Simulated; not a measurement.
**Bi2S3: field-gradient calculation (part 2 of 2)**

Continued. System: Bi2S3 (Pnma, 20 atoms in the cell). Method: DFT, r2SCAN, plane-wave PAW, default files, scalar-relativistic, no spin polarisation; cutoff 500 eV, 3×7×3 k-mesh, Fermi–Dirac smearing of 0.02 eV. It belongs to a series of runs on one base structure; here: functional r2SCAN at the relaxed positions.

Geometry of the input (Å; fractional positions):
```
10.9070  0.0000  0.0000
0.0000  3.9191  0.0000
0.0000  0.0000  10.8220
Bi -0.0009  0.2500  0.6761
Bi 0.5009  0.7500  0.1761
Bi 0.4991  0.2500  0.8239
Bi 1.0009  0.7500  0.3239
Bi 0.3281  0.2500  0.4701
Bi 0.1719  0.7500  0.9701
Bi 0.8281  0.2500  0.0299
Bi 0.6719  0.7500  0.5299
S  0.0510  0.2500  0.1295
S  0.4490  0.7500  0.6295
S  0.5510  0.2500  0.3705
S  0.9490  0.7500  0.8705
S  0.3764  0.2500  0.0578
S  0.1236  0.7500  0.5578
S  0.8764  0.2500  0.4422
S  0.6236  0.7500  0.9422
S  0.2212  0.2500  0.8013
S  0.2788  0.7500  0.3013
S  0.7212  0.2500  0.6987
S  0.7788  0.7500  0.1987
```

## The program's output, continued
```
  k-point 2: bands = ["-14.6436", "-14.6425", "-14.6412", "-14.6405", "-14.6332", "-14.6326", "-14.6267", "-14.6250", "-14.6207", "-14.6189", "-14.6157", "-14.6150", "-14.6134", "-14.6131", "-14.6122", "-14.6117", "-14.6102", "-14.6080", "-14.6020", "-14.6016", "-14.5941", "-14.5931", "-14.5931", "-14.5923", "-14.5914", "-14.5905", "-14.5880", "-14.5845", "-14.5832", "-14.5816", "-14.5799", "-14.5782", "-14.5773", "-14.5764", "-14.5759", "-14.5741", "-14.5740", "-14.5711", "-14.5686", "-14.5657", "-6.0634", "-5.3980", "-5.1075", "-4.9186", "-4.9161", "-4.4353", "-4.0761", "-3.9655", "-3.7035", "-3.1861", "-3.1637", "-3.1476", "-1.3984", "-1.3439", "-1.1924", "-0.8044", "-0.7011", "-0.4402", "0.1150", "1.2138", "3.7667", "4.2915", "4.4028", "4.6463", "4.6758", "4.8562", "4.9858", "5.0997", "5.4334", "5.6808", "5.9307", "6.1043", "6.1199", "6.1312", "6.4757", "6.4942", "6.7177", "6.7291", "6.7790", "6.9242", "7.0071", "7.2797", "7.3259", "7.5091", "7.5470", "7.7528", "7.8407", "7.8674", "7.9701", "8.1610", "8.2547", "8.3036", "8.3285", "8.4644", "8.5752", "8.7561", "10.5288", "10.6061", "11.3010", "11.4547", "11.7141", "11.7651", "11.8095", "11.9787", "12.0424", "12.2467", "12.5158", "12.5422", "12.6073", "12.7048", "12.8467", "13.1394", "13.1555", "13.4577", "13.6031", "13.9425"]
  k-point 15: bands = ["-14.6486", "-14.6484", "-14.6473", "-14.6472", "-14.6391", "-14.6383", "-14.6365", "-14.6358", "-14.6155", "-14.6145", "-14.6122", "-14.6118", "-14.6084", "-14.6081", "-14.6055", "-14.6054", "-14.6008", "-14.6006", "-14.5997", "-14.5994", "-14.5965", "-14.5956", "-14.5954", "-14.5946", "-14.5845", "-14.5842", "-14.5837", "-14.5833", "-14.5801", "-14.5795", "-14.5782", "-14.5777", "-14.5713", "-14.5712", "-14.5696", "-14.5695", "-14.5665", "-14.5662", "-14.5659", "-14.5657", "-4.6110", "-4.4126", "-4.3108", "-4.1628", "-3.7803", "-3.7179", "-3.6442", "-3.6351", "-3.3899", "-3.2751", "-3.1950", "-3.1429", "-1.7747", "-1.7267", "-1.5537", "-1.4738", "-1.1176", "-1.0847", "-0.9034", "-0.8812", "3.5098", "3.5572", "3.7493", "3.8180", "4.1091", "4.1454", "4.3392", "4.4161", "4.8505", "5.0361", "5.1913", "5.3244", "5.5741", "5.6773", "5.7186", "5.7885", "6.0739", "6.1932", "6.3386", "6.3655", "6.5970", "6.6603", "6.9782", "7.1547", "7.2780", "7.3637", "7.4352", "7.5152", "7.6219", "7.7227", "7.9056", "7.9164", "8.0889", "8.1746", "8.3508", "8.3579", "10.9273", "10.9813", "11.3069", "11.3685", "11.7672", "11.8761", "12.0326", "12.1494", "12.3805", "12.4041", "12.7758", "12.9280", "13.2727", "13.3030", "13.4444", "13.4709", "13.6577", "13.7679", "13.9343", "13.9897"]
--- Löwdin populations: 20 sites ---
  site symbol       q [e]
     0     Bi     14.1119
     1     Bi     14.1119
     2     Bi     14.1119
     3     Bi     14.1119
     4     Bi     14.1239
     5     Bi     14.1239
     6     Bi     14.1239
     7     Bi     14.1239
     8      S      6.5141
     9      S      6.5141
    10      S      6.5141
    11      S      6.5141
    12      S      6.5279
    13      S      6.5279
    14      S      6.5279
    15      S      6.5279
    16      S      6.4910
    17      S      6.4910
    18      S      6.4910
    19      S      6.4910
  spilling = 0.004817 (of n_electrons = 192.000000)
```

## File populations.tsv
```
# site	symbol	l	j	q
# orbitals = lowdin
# n_electrons = 192.000000
# spilling = 0.004817
0	Bi	0_6S	-	1.956552
0	Bi	1_6P	-	2.157321
0	Bi	2_5D	-	9.998003
1	Bi	0_6S	-	1.956552
1	Bi	1_6P	-	2.157321
1	Bi	2_5D	-	9.998003
2	Bi	0_6S	-	1.956552
2	Bi	1_6P	-	2.157321
2	Bi	2_5D	-	9.998003
3	Bi	0_6S	-	1.956552
3	Bi	1_6P	-	2.157321
3	Bi	2_5D	-	9.998003
4	Bi	0_6S	-	1.949382
4	Bi	1_6P	-	2.176476
4	Bi	2_5D	-	9.998058
5	Bi	0_6S	-	1.949382
5	Bi	1_6P	-	2.176476
5	Bi	2_5D	-	9.998058
6	Bi	0_6S	-	1.949382
6	Bi	1_6P	-	2.176476
6	Bi	2_5D	-	9.998058
7	Bi	0_6S	-	1.949382
7	Bi	1_6P	-	2.176476
7	Bi	2_5D	-	9.998058
8	S	0_3S	-	1.821172
8	S	1_3P	-	4.692943
9	S	0_3S	-	1.821172
9	S	1_3P	-	4.692943
10	S	0_3S	-	1.821172
10	S	1_3P	-	4.692943
11	S	0_3S	-	1.821172
11	S	1_3P	-	4.692943
12	S	0_3S	-	1.828150
12	S	1_3P	-	4.699705
13	S	0_3S	-	1.828150
13	S	1_3P	-	4.699705
14	S	0_3S	-	1.828150
14	S	1_3P	-	4.699705
15	S	0_3S	-	1.828150
15	S	1_3P	-	4.699705
16	S	0_3S	-	1.832551
16	S	1_3P	-	4.658493
17	S	0_3S	-	1.832551
17	S	1_3P	-	4.658493
18	S	0_3S	-	1.832551
18	S	1_3P	-	4.658493
19	S	0_3S	-	1.832551
19	S	1_3P	-	4.658493
```

## File rho_z.tsv
```
# z_ang	rho[e/angstrom^3]
# format = dft-planar-average/11
# lattice	10.907000000	0.000000000	0.000000000
# lattice	0.000000000	3.919100000	0.000000000
# lattice	0.000000000	0.000000000	10.822000000
# sites	20
# site	83	-0.009365265	0.979775000	7.316484353
# site	83	5.462865265	2.939325000	1.905484353
# site	83	5.444134735	0.979775000	8.916515647
# site	83	10.916365265	2.939325000	3.505515647
# site	83	3.578828750	0.979775000	5.086922129
# site	83	1.874671250	2.939325000	10.497922129
# site	83	9.032328750	0.979775000	0.324077871
# site	83	7.328171250	2.939325000	5.735077871
# site	16	0.556613192	0.979775000	1.401626442
# site	16	4.896886808	2.939325000	6.812626442
# site	16	6.010113192	0.979775000	4.009373558
# site	16	10.350386808	2.939325000	9.420373558
# site	16	4.104858082	0.979775000	0.625002047
# site	16	1.348641918	2.939325000	6.036002047
# site	16	9.558358082	0.979775000	4.785997953
# site	16	6.802141918	2.939325000	10.196997953
# site	16	2.413095787	0.979775000	8.671572441
# site	16	3.040404213	2.939325000	3.260572441
# site	16	7.866595787	0.979775000	7.561427559
# site	16	8.493904213	2.939325000	2.150427559
0.000000	5.764519e-1
0.135275	5.664776e-1
0.270550	5.385614e-1
0.405825	4.990468e-1
0.541100	4.574423e-1
0.676375	4.181182e-1
0.811650	3.812348e-1
0.946925	3.495784e-1
1.082200	3.305521e-1
1.217475	3.346518e-1
1.352750	3.609759e-1
1.488025	3.991827e-1
1.623300	4.376676e-1
1.758575	4.635014e-1
1.893850	4.674388e-1
2.029125	4.480272e-1
2.164400	4.126317e-1
2.299675	3.710164e-1
2.434950	3.314884e-1
2.570225	3.009150e-1
2.705500	2.885931e-1
2.840775	3.009150e-1
2.976050	3.314884e-1
3.111325	3.710164e-1
3.246600	4.126317e-1
3.381875	4.480272e-1
3.517150	4.674388e-1
3.652425	4.635014e-1
3.787700	4.376676e-1
3.922975	3.991827e-1
4.058250	3.609759e-1
4.193525	3.346518e-1
4.328800	3.305521e-1
4.464075	3.495784e-1
4.599350	3.812348e-1
4.734625	4.181182e-1
4.869900	4.574423e-1
5.005175	4.990468e-1
5.140450	5.385614e-1
5.275725	5.664776e-1
5.411000	5.764519e-1
5.546275	5.664776e-1
5.681550	5.385614e-1
5.816825	4.990468e-1
5.952100	4.574423e-1
6.087375	4.181182e-1
6.222650	3.812348e-1
6.357925	3.495784e-1
6.493200	3.305521e-1
6.628475	3.346518e-1
6.763750	3.609759e-1
6.899025	3.991827e-1
7.034300	4.376676e-1
7.169575	4.635014e-1
7.304850	4.674388e-1
7.440125	4.480272e-1
7.575400	4.126317e-1
7.710675	3.710164e-1
7.845950	3.314884e-1
7.981225	3.009150e-1
8.116500	2.885931e-1
8.251775	3.009150e-1
8.387050	3.314884e-1
8.522325	3.710164e-1
8.657600	4.126317e-1
8.792875	4.480272e-1
8.928150	4.674388e-1
9.063425	4.635014e-1
9.198700	4.376676e-1
9.333975	3.991827e-1
9.469250	3.609759e-1
9.604525	3.346518e-1
9.739800	3.305521e-1
9.875075	3.495784e-1
10.010350	3.812348e-1
10.145625	4.181182e-1
10.280900	4.574423e-1
10.416175	4.990468e-1
10.551450	5.385614e-1
10.686725	5.664776e-1
```

## File v_z.tsv
```
# z_ang	v_es[eV]	v_tot[eV]
# format = dft-planar-average/11
# xc	r2scan
# density_cutoff_ev	2000
# datasets	Bi=:simpson_from_first_knot:soft:shift=0	S=:simpson_from_first_knot:soft:shift=0
# lattice	10.907000000	0.000000000	0.000000000
# lattice	0.000000000	3.919100000	0.000000000
# lattice	0.000000000	0.000000000	10.822000000
# sites	20
# site	83	-0.009365265	0.979775000	7.316484353
# site	83	5.462865265	2.939325000	1.905484353
# site	83	5.444134735	0.979775000	8.916515647
# site	83	10.916365265	2.939325000	3.505515647
# site	83	3.578828750	0.979775000	5.086922129
# site	83	1.874671250	2.939325000	10.497922129
# site	83	9.032328750	0.979775000	0.324077871
# site	83	7.328171250	2.939325000	5.735077871
# site	16	0.556613192	0.979775000	1.401626442
# site	16	4.896886808	2.939325000	6.812626442
# site	16	6.010113192	0.979775000	4.009373558
# site	16	10.350386808	2.939325000	9.420373558
# site	16	4.104858082	0.979775000	0.625002047
# site	16	1.348641918	2.939325000	6.036002047
# site	16	9.558358082	0.979775000	4.785997953
# site	16	6.802141918	2.939325000	10.196997953
# site	16	2.413095787	0.979775000	8.671572441
# site	16	3.040404213	2.939325000	3.260572441
# site	16	7.866595787	0.979775000	7.561427559
# site	16	8.493904213	2.939325000	2.150427559
0.000000	1.211950e0	-1.005820e1
0.135275	1.394493e0	-9.875110e0
0.270550	1.882355e0	-9.348398e0
0.405825	2.533289e0	-8.593625e0
0.541100	3.190508e0	-7.809069e0
0.676375	3.762700e0	-7.102224e0
0.811650	4.263586e0	-6.513876e0
0.946925	4.729858e0	-5.983328e0
1.082200	5.117511e0	-5.551986e0
1.217475	5.267213e0	-5.440326e0
1.352750	5.049423e0	-5.714239e0
1.488025	4.500595e0	-6.263199e0
1.623300	3.872718e0	-6.809514e0
1.758575	3.503312e0	-7.053027e0
1.893850	3.573705e0	-6.896031e0
2.029125	4.042436e0	-6.344892e0
2.164400	4.738875e0	-5.564954e0
2.299675	5.491802e0	-4.741697e0
2.434950	6.171292e0	-3.973137e0
2.570225	6.655573e0	-3.421041e0
2.705500	6.834595e0	-3.212378e0
2.840775	6.655573e0	-3.421041e0
2.976050	6.171292e0	-3.973137e0
3.111325	5.491802e0	-4.741697e0
3.246600	4.738875e0	-5.564954e0
3.381875	4.042436e0	-6.344892e0
3.517150	3.573705e0	-6.896031e0
3.652425	3.503312e0	-7.053027e0
3.787700	3.872718e0	-6.809514e0
3.922975	4.500595e0	-6.263199e0
4.058250	5.049423e0	-5.714239e0
4.193525	5.267213e0	-5.440326e0
4.328800	5.117511e0	-5.551986e0
4.464075	4.729858e0	-5.983328e0
4.599350	4.263586e0	-6.513876e0
4.734625	3.762700e0	-7.102224e0
4.869900	3.190508e0	-7.809069e0
5.005175	2.533289e0	-8.593625e0
5.140450	1.882355e0	-9.348398e0
5.275725	1.394493e0	-9.875110e0
5.411000	1.211950e0	-1.005820e1
5.546275	1.394493e0	-9.875110e0
5.681550	1.882355e0	-9.348398e0
5.816825	2.533289e0	-8.593625e0
5.952100	3.190508e0	-7.809069e0
6.087375	3.762700e0	-7.102224e0
6.222650	4.263586e0	-6.513876e0
6.357925	4.729858e0	-5.983328e0
6.493200	5.117511e0	-5.551986e0
6.628475	5.267213e0	-5.440326e0
6.763750	5.049423e0	-5.714239e0
6.899025	4.500595e0	-6.263199e0
7.034300	3.872718e0	-6.809514e0
7.169575	3.503312e0	-7.053027e0
7.304850	3.573705e0	-6.896031e0
7.440125	4.042436e0	-6.344892e0
7.575400	4.738875e0	-5.564954e0
7.710675	5.491802e0	-4.741697e0
7.845950	6.171292e0	-3.973137e0
7.981225	6.655573e0	-3.421041e0
8.116500	6.834595e0	-3.212378e0
8.251775	6.655573e0	-3.421041e0
8.387050	6.171292e0	-3.973137e0
8.522325	5.491802e0	-4.741697e0
8.657600	4.738875e0	-5.564954e0
8.792875	4.042436e0	-6.344892e0
8.928150	3.573705e0	-6.896031e0
9.063425	3.503312e0	-7.053027e0
9.198700	3.872718e0	-6.809514e0
9.333975	4.500595e0	-6.263199e0
9.469250	5.049423e0	-5.714239e0
9.604525	5.267213e0	-5.440326e0
9.739800	5.117511e0	-5.551986e0
9.875075	4.729858e0	-5.983328e0
10.010350	4.263586e0	-6.513876e0
10.145625	3.762700e0	-7.102224e0
10.280900	3.190508e0	-7.809069e0
10.416175	2.533289e0	-8.593625e0
10.551450	1.882355e0	-9.348398e0
10.686725	1.394493e0	-9.875110e0
```

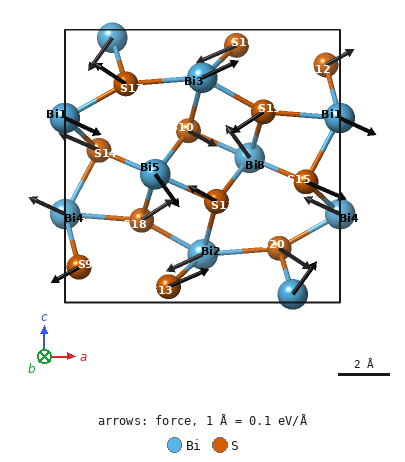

Figure 1. Forces on the atoms as black arrows (ball-and-stick view of the cell of the calculation, along the b axis; atoms are numbered from 1 in the order of the input). The largest act on S13, S14, S15, S16 (0.18 eV/Å); all 8 Bi atoms (0.16 eV/Å); S17, S18, S19, S20 (0.15 eV/Å); S9, S10, S11, S12 (0.13 eV/Å). The geometry is not a stationary point of this energy.

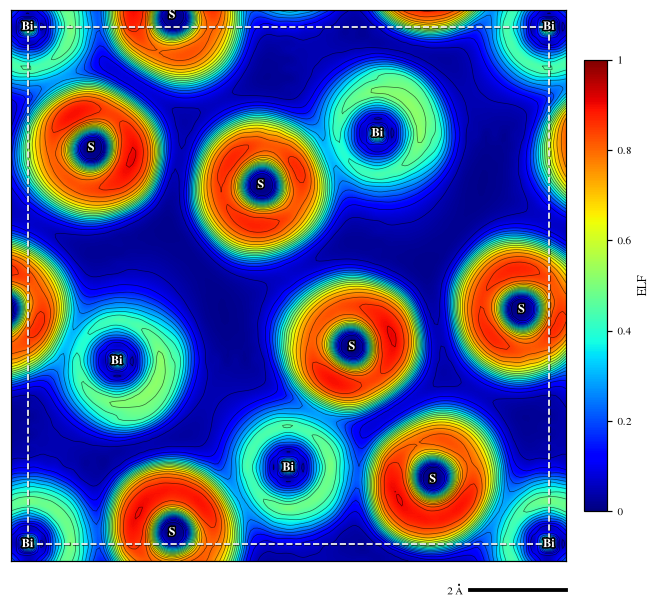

Figure 2. Electron localisation function on the (010) plane of the conventional cell. Bi–S (2.66 Å): the ELF is about 0.50 at the midpoint. Bi–S (2.78 Å): the ELF peaks at about 0.90 in the valence shell of S, 0.8 Å from its nucleus, and drops to about 0.30 between the two atoms. Bi–S (2.86 Å): the ELF peaks at about 0.90 in the valence shell of S, 0.8 Å from its nucleus, and drops to about 0.30 between the two atoms. Bi–S (3.04 Å): the ELF peaks at about 0.90 in the valence shell of S, 0.9 Å from its nucleus, and drops to about 0.20 between the two atoms. The strong features right at Bi lie inside the PAW spheres (semicore, d or f shells) and say nothing about bonding. In a PAW calculation such maps are meaningful between the atoms, not at the nuclei.

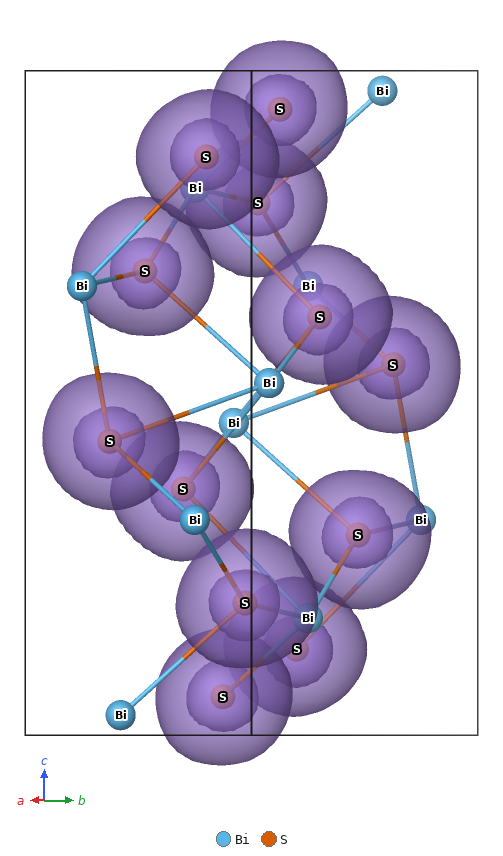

Figure 3. Isosurface of the ELF at 0.75 (purple), seen along [110]. Only the valence region is drawn (cores and ρ < 0.01 e/Å³ removed). Sticks mark near contacts. The outline is the cell set on symmetry axes. Values along some short contacts: Bi–S (2.66 Å): the ELF is about 0.50 at the midpoint. Bi–S (2.71 Å): the ELF peaks at about 0.85 in the valence shell of S, 0.8 Å from its nucleus, and drops to about 0.30 between the two atoms.

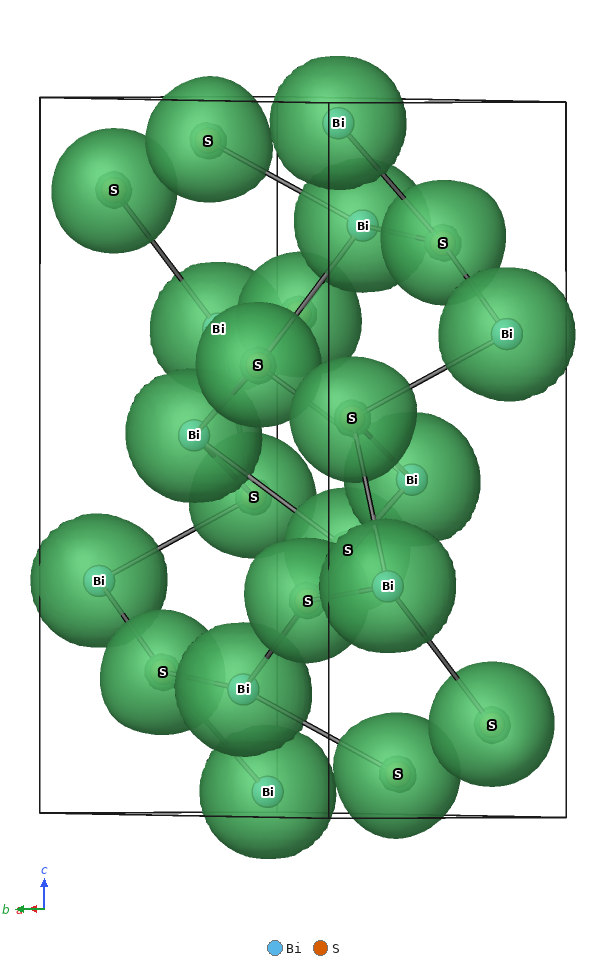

Figure 4. Isosurface of the valence charge density (pseudo) at 0.6 e/Å³ (green), seen at an oblique angle. Sticks mark near contacts. The outline is the cell set on symmetry axes. At this value the density breaks into separate islands; it holds about 65 % of the electrons treated as valence (semicore included). It is pinched off along the Bi–S (2.66 Å), Bi–S (2.71 Å), Bi–S (2.78 Å) and Bi–S (2.86 Å) contacts. On the grid the lowest density along these lines, outside the cores, is 0.43 e/Å³ (Bi–S, 2.66 Å), 0.38 e/Å³ (Bi–S, 2.71 Å), 0.34 e/Å³ (Bi–S, 2.78 Å) and 0.29 e/Å³ (Bi–S, 2.86 Å).

Cost: the run behind this (20 atoms in its input) took 2.2 min of wall time on 2 threads of Intel Xeon at 2.5 GHz (Skylake/Cascade Lake), with a peak memory of 2.2 GiB. Launch command: `dft run input.yaml --threads 2 --pin off --max-ram 5120MiB --backend cpu --events-out ev --progress --plain --runs-dir out`. The host was shared, so the time is rough. The program was a development build.
